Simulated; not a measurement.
# NbN: a failed or faulty run and its cure

System: NbN (slab, 2 atoms in the cell).
Method of the first run: DFT, PBE, all-electron LAPW.

Text and figures count atoms from 1; the logs count them from 0 in places.

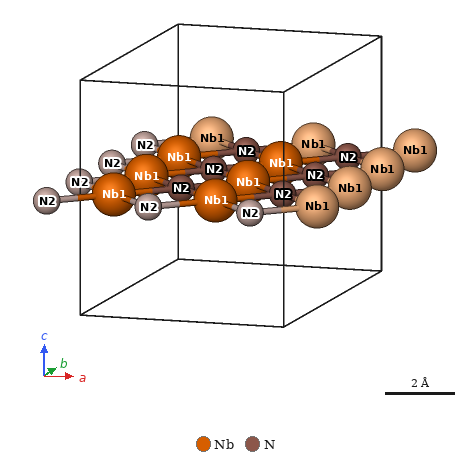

**Figure 1.** The input geometry (ball-and-stick view of the 2 × 3 repeat of the cell, with the vacuum cut short, seen slightly off an axis; neighbours outside the cell are drawn fainter; atoms are numbered from 1 in the order of the input). Near neighbours in the crystal (not all of them lie inside the picture): Nb has 4 N at 2.21 Å; N has 4 Nb at 2.21 Å.

### Input file, the first run
```yaml
crystal:
  lattice:
    - [3.1267856447, 0.0, 0.0]
    - [0.0, 3.1267856447, 0.0]
    - [0.0, 0.0, 16.0]
  atoms:
    - { symbol: Nb, position: [0.25, 0.25, 0.5] }
    - { symbol: "N", position: [0.75, 0.75, 0.5] }
kpoints:
  mp_grid: { grid: [13, 13, 1] }
scf:
  occupations: { method: fermi_dirac, width: 0.1 }
  max_iter: 75
hamiltonian:
  xc: pbe
  pseudopotentials: { kind: all_electron, lapw: { basis_error: 0.001 } }
output:
  forces: true
  stress: true
  eigenvalues: true
efield:
  axis: 3
  amplitude: 0.3
  dipole_correction: true
magnetization:
  spin_polarized: many
```

Launched with:
```bash
dft run input.yaml --threads 1 --pin off --max-ram 3584MiB --backend cpu --events-out ev --progress --plain --runs-dir out
```

Hardware: 1 thread of Intel Xeon (Granite Rapids), 64 GiB of memory available, shared host.

### Output (the first run)
```
Error: YAML parse error: error: line 26 column 19: invalid boolean (strict mode expects true/false)
  --> <input>:26:19
   |
24 |   dipole_correction: true
25 | magnetization:
26 |   spin_polarized: many
   |                   ^ invalid boolean (strict mode expects true/false)
```

What should be changed in this input?

This input holds a deliberate fault: a value of the wrong type (`magnetization.spin_polarized`). The program refused the input: “YAML parse error: error: line 26 column 19: invalid boolean (strict mode expects true/false) --> <input>:26:19 | 24 | dipole_correction: true 25 | magnetization: 26 | spin_polarized: many | ^ invalid boolean (strict mode expects true/false)”

A run of the same system that converges differs from this input as follows (lines with − go, lines with + come):
```diff
-  max_iter: 75
-magnetization:
-  spin_polarized: many
```

### Output, shortened to warnings, some set-up lines, iterations and results (the second run)
```
Basis set: ecut = 310.4850453277708 eV, 1969 PW (Γ), exchange–correlation at level 2
Symmetry: 8 space group operations
k-points: 28 of 169
Initial density: superposition of atomic densities (neutral atoms: chi_scale 0, normalization atom, screened)
[...]
SCF iter   1: F=—  HF=-105440.023112 eV  |F-HF|=—  |Δ(HF+E_count)|=         —  Δρ=6.76e-2  dr2=1.17e1  ethr=3.07e-2  p=0.056 e·Å  D=6.48e-2 V/Å  ΔV_dip=-1.04 eV  …
SCF iter   2: F=—  HF=-105437.465691 eV  |F-HF|=—  |Δ(HF+E_count)|=    2.56e0  Δρ=5.15e-2  dr2=5.44e0  ethr=3.07e-2  p=0.067 e·Å  D=7.79e-2 V/Å  ΔV_dip=-1.25 eV  …
SCF iter   3: F=—  HF=-105435.824905 eV  |F-HF|=—  |Δ(HF+E_count)|=    1.64e0  Δρ=1.66e-2  dr2=7.46e-1  ethr=1.43e-2  p=0.065 e·Å  D=7.52e-2 V/Å  ΔV_dip=-1.20 eV  …
SCF iter   4: F=—  HF=-105435.748850 eV  |F-HF|=—  |Δ(HF+E_count)|=         —  Δρ=1.22e-2  dr2=3.95e-1  ethr=1.96e-3  p=0.064 e·Å  D=7.37e-2 V/Å  ΔV_dip=-1.18 eV  …
SCF iter   5: F=—  HF=-105435.677390 eV  |F-HF|=—  |Δ(HF+E_count)|=   7.15e-2  Δρ=5.85e-3  dr2=9.13e-2  ethr=1.04e-3  p=0.064 e·Å  D=7.35e-2 V/Å  ΔV_dip=-1.18 eV  …
SCF iter   6: F=—  HF=-105435.656970 eV  |F-HF|=—  |Δ(HF+E_count)|=   2.04e-2  Δρ=7.57e-4  dr2=1.22e-3  ethr=3.28e-6  p=0.063 e·Å  D=7.34e-2 V/Å  ΔV_dip=-1.17 eV  …
SCF iter   7: F=—  HF=-105435.656616 eV  |F-HF|=—  |Δ(HF+E_count)|=   3.54e-4  Δρ=1.95e-4  dr2=9.94e-5  ethr=3.21e-6  p=0.063 e·Å  D=7.32e-2 V/Å  ΔV_dip=-1.17 eV  …
SCF iter   8: F=—  HF=-105435.656602 eV  |F-HF|=—  |Δ(HF+E_count)|=   1.40e-5  Δρ=5.25e-5  dr2=7.47e-6  ethr=2.62e-7  p=0.063 e·Å  D=7.32e-2 V/Å  ΔV_dip=-1.17 eV  …
SCF iter   9: F=—  HF=-105435.656601 eV  |F-HF|=—  |Δ(HF+E_count)|=   6.75e-7  Δρ=6.54e-6  dr2=1.86e-7  ethr=1.97e-8  p=0.063 e·Å  D=7.32e-2 V/Å  ΔV_dip=-1.17 eV  …
SCF iter  10: F=-105435.656601 eV  HF=-105435.656601 eV  |F-HF|=7.07e-9  |Δ(HF+E_count)|=   8.35e-8  Δρ=2.52e-6  dr2=1.12e-8  ethr=4.89e-10  p=0.063 e·Å  D=7.32e-2 V/Å  …
SCF 1 converged in 10 iterations: F = -105435.656601 eV  dr2 = 1.12e-8
the search or the solves at the SCF's close seem to have found levels that the self-consistency loop had missed (the run counts 1). By its estimate they hold under 1e-12 electrons; where the run keeps them, the occupations were computed again with them
SCF converged after 10 iterations
Free energy (F): -105435.656601 eV
Harris-Foulkes:  -105435.656601 eV  (|F-HF|=7.07e-9)
Internal energy: -105435.565561 eV  (E = F + TS)
E sigma→0 (E₀):  -105435.611081 eV
Entropy (-TS):   -0.091041 eV (-45.520 meV/atom)
Fermi energy:    -0.703508 eV
Dipole field:    D = 0.073179 V/Å  (p = 0.063261 e·Å, saw-weighted, corrected)
Work function:   not extracted (applied field tilts the vacuum); planar V_es + V_field profile in the machine report
Levels:          The Fermi level and band energies are counted from a zero that moves with the ramp; work functions are not
--- Per-component energies (eV) ---
  E_band       = -6021.866389
  E_kinetic    = 109011.284302
  E_xc         = -3421.766177
  E_efield     = -0.016666  (sawtooth field / dipole correction)
  E_electrostatic = -211025.067019  (all electrons and nuclei)
  E_smearing   = -0.091041  (= −TS)
  E_closure    = 0.000000  (closes the sum)
  E_atoms      = -105417.290638  (free atoms, spherical and without spin; not in F)
  Σ components = -105435.656601   (vs F -105435.656601, Δ=0.00e0)
  Basis errors (estimates in eV, not in F): energy 5.0e-4 per atom: plane waves 4.5e-4 (2.9e-4 summed), levels above the bands 3.1e-15, relativity 8.7e-8, radial functions 4.6e-5, core shells 3.3e-11; eigenvalues (radial functions only) 3.0e-6; not estimated: angular momenta, meshes, grids; target …
--- Forces (eV/Å), atoms counted from 1 ---
  atom   1  Nb     0.00000000     0.00000000    -0.01637805
  atom   2  N     -0.00000000     0.00000000     0.01639807
  max |Σ_I F_I| component: 2.00e-5 eV/Å
--- Stress (GPa, compression-positive) ---
       -8.086112       0.000000       0.000000
        0.000000      -8.086112       0.000000
        0.000000       0.000000      -0.000982
  P = ⅓ Tr σ = -5.3911 GPa (-53.911 kbar)
```

### The two runs side by side

```tsv
quantity	the first run	the second run
outcome	refused	converged
free energy per atom (eV)	–	−52717.8283
largest force (eV/Å)	–	0.016
SCF iterations	–	10
irreducible k-points	–	28
plane waves at Γ	–	1969
```
